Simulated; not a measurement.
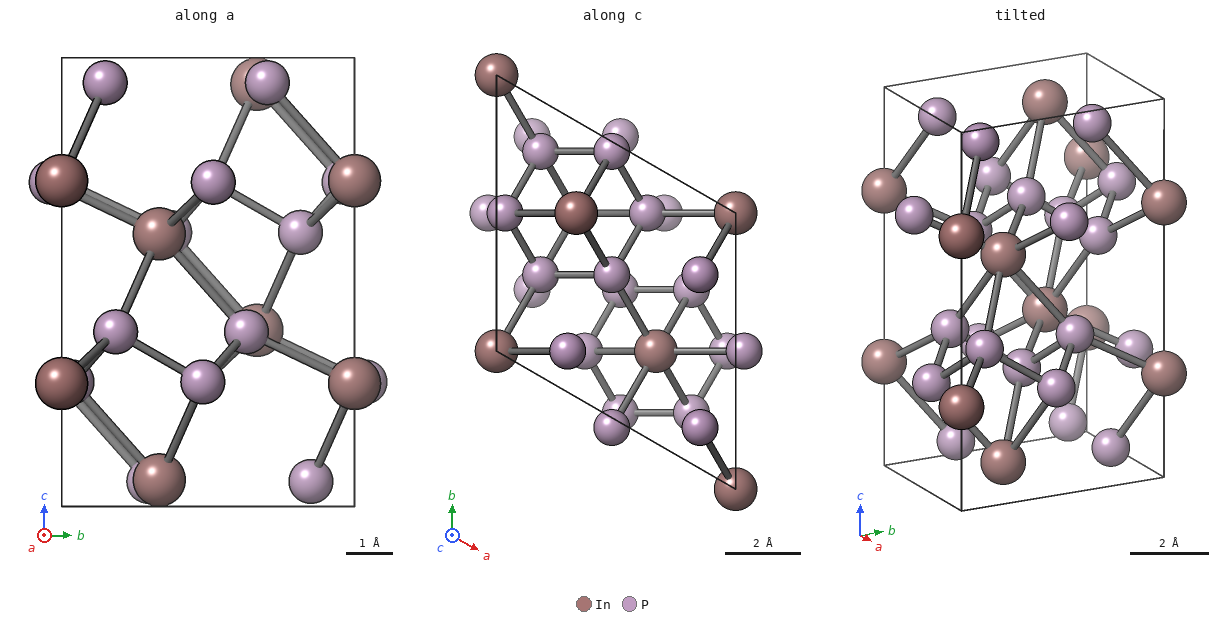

Drawn in the ball-and-stick manner and seen along the a axis, along the c axis and slightly off an axis. The box is the conventional unit cell; atoms on or close to its faces, edges and corners are drawn wherever they repeat.

Count the atoms and give the formula.

InP3. The cell holds 6 In, 18 P, counting shared atoms by their share.

Give the crystal system and centring.

Rhombohedral (trigonal R) lattice; the crystal system is trigonal.

What are the neighbours of P?

Two In and two P (about 2.6 to 2.9 Å to In, 2.2 Å to P).

What is In bonded to?

Each In has six P at about 2.6 to 2.9 Å.

How far does the bonding extend?

The bonds build a three-dimensional framework.

The model was built from a structure as deposited in the Crystallography Open Database. Earlier steps of the study may have refined or changed the cell and positions. It was the input of a calculation with the program.

The run behind this (8 atoms in its input) took 3.3 min on one thread of Intel Xeon Platinum 8488C (Sapphire Rapids), with a peak memory of 1.6 GiB. The host was shared with other jobs. The program was a development build.
